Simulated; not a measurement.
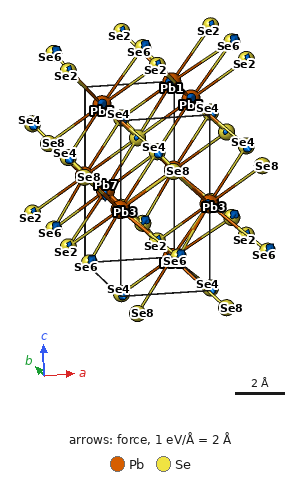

Starting geometry of a crystal of PbSe (built on the CsCl type) with the computed forces as blue arrows. Style: ball-and-stick. Shown: the cell of the calculation, slightly off an axis.

Case: shaken.

Method: DFT, PBEsol, plane waves, PAW.

Input
```yaml
crystal:
  lattice:
    - [3.7623354494, 0.0552757937, 0.0374149508]
    - [0.1105515874, 7.3840382699, 8.12419e-05]
    - [0.0748299017, 8.12419e-05, 7.3646819119]
  atoms:
    - { symbol: Pb, position: [-0.0291070537, -0.0122968038, -0.0008467373] }
    - { symbol: Se, position: [0.5163261715, 0.2627954824, 0.2477222454] }
    - { symbol: Pb, position: [-0.0047758507, 0.0052980729, 0.4930209705] }
    - { symbol: Se, position: [0.50140029, 0.2285240847, 0.7630659641] }
    - { symbol: Pb, position: [-0.0072936206, 0.5050423571, -0.0060462623] }
    - { symbol: Se, position: [0.5455355456, 0.7441385512, 0.2552671357] }
    - { symbol: Pb, position: [0.0308126637, 0.504996757, 0.5048189117] }
    - { symbol: Se, position: [0.4842870748, 0.7372374191, 0.7451605791] }
kpoints:
  mp_grid: { grid: [6, 2, 2] }
hamiltonian:
  xc: pbesol
scf:
  occupations: { method: fermi_dirac, width: 0.05 }
relax:
  f_tol: 0.01
  cell: {}
  max_steps: 120
```

Run as
```bash
dft run input.yaml --threads 2 --pin off --max-ram 2211MiB --backend cpu --events-out ev --progress --plain --runs-dir out
```

**Is this structure relaxed? If not, where do the atoms go?**

It isn't relaxed: the largest force vector, on Pb1, is 0.36 eV/Å. The final displacements have little in common with the starting forces (cosine between the two patterns 0.23). The energy falls by 175 meV per atom in 18 accepted moves (20 points after the start). Largest force component: 0.35 eV/Å at the start, 0.0042 eV/Å at the end. The pressure goes from 0.73 to −0.01 GPa. At 2 points the geometry stayed and the basis and grid were re-selected for the new cell (energy shift of 0.5 meV per atom at most each time). The atom that moves furthest relative to the cell is Se2 (1.22 Å along [−3 1 0]). By element the largest moves are Se 1.22 Å, Pb 1.21 Å. The drawn cell changes as follows: a 3.763 → 4.239 Å (+12.6 %), b 7.385 → 7.330 Å (−0.7 %), c 7.365 → 7.427 Å (+0.8 %), β 88.8° → 90.0°, γ 88.3° → 90.0°; the volume changes by +12.8 %. Among the contacts that change: Se2–Pb3 3.171 → 5.285 Å, Se6–Pb7 3.210 → 5.285 Å, Se4–Pb5 3.219 → 5.281 Å, Pb1–Se8 3.258 → 5.287 Å. Near contacts open: Pb1–Se2 (3.17 → 5.20 Å), Se2–Pb3 (3.17 → 5.29 Å). Among the angles between lasting bonds that change: Se2–Pb3–Se8 109.1° → 176.9°, Se4–Pb5–Se6 112.1° → 177.1°, Pb3–Se2–Pb5 176.9° → 132.8°. The space group (tolerance 0.01 Å) goes from P1 (No. 1) to Cmc2_1 (No. 36). Cost: 64 s on 2 threads of AMD EPYC 9R45 96-Core Processor (Zen 5), with other jobs on the host, peak memory 0.65 GiB.

Limits of the set-up: the k-point mesh may be coarse for a cell with partly filled bands.
